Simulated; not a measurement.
```cif
data_structure
_symmetry_space_group_name_H-M 'P 1'
_symmetry_Int_Tables_number 1
_cell_length_a 3.9688
_cell_length_b 3.9688
_cell_length_c 31.3519
_cell_angle_alpha 90.000
_cell_angle_beta 90.000
_cell_angle_gamma 120.000
_cell_volume 427.67
loop_
_atom_site_label
_atom_site_type_symbol
_atom_site_fract_x
_atom_site_fract_y
_atom_site_fract_z
_atom_site_occupancy
Hf1 Hf 0.00000 0.00000 0.28706 1
Te1 Te 0.33333 0.66667 0.34312 1
Te2 Te 0.66667 0.33333 0.23101 1
```

Started from the 1T monolayer prototype, which need not be the ambient phase; changed on purpose from its base cell (hydrostatic strain -1.5%).

Computed with an electronic-structure code, DFT, r2SCAN, plane waves, PAW.

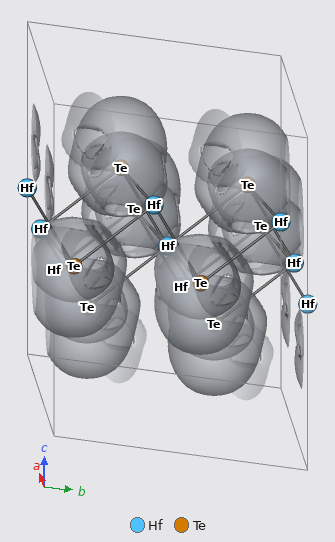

HfTe2 (slab). Isosurface of the electron localisation function at 0.65 (grey), seen at an oblique angle. Core shells and regions of very low density are left out. Sticks mark near contacts.

In a PAW calculation such maps are meaningful between the atoms, not at the nuclei.

Describe the localisation domains.

Answer. The ELF exceeds this value in two regions wrapped around Te (the valence shell of each), counted in one cell of 3 atoms. Counts are for one cell; the picture repeats the cell along the surface.

Values along some short contacts:
Hf–Te (2.89 Å): the ELF peaks at about 0.70 in the valence shell of Te, 1.3 Å from its nucleus, and is about 0.60 at the midpoint.

Run time: the r2SCAN single point behind this (3 atoms in its input) took 14 s on 4 threads of Arm Neoverse V2, with a peak memory of 1.7 GiB. Launch command: `dft run input.yaml --threads 4 --pin off --max-ram 5529MiB --backend cpu --events-out ev --progress --plain --runs-dir out`. The host was shared with other jobs. The program was a development build.
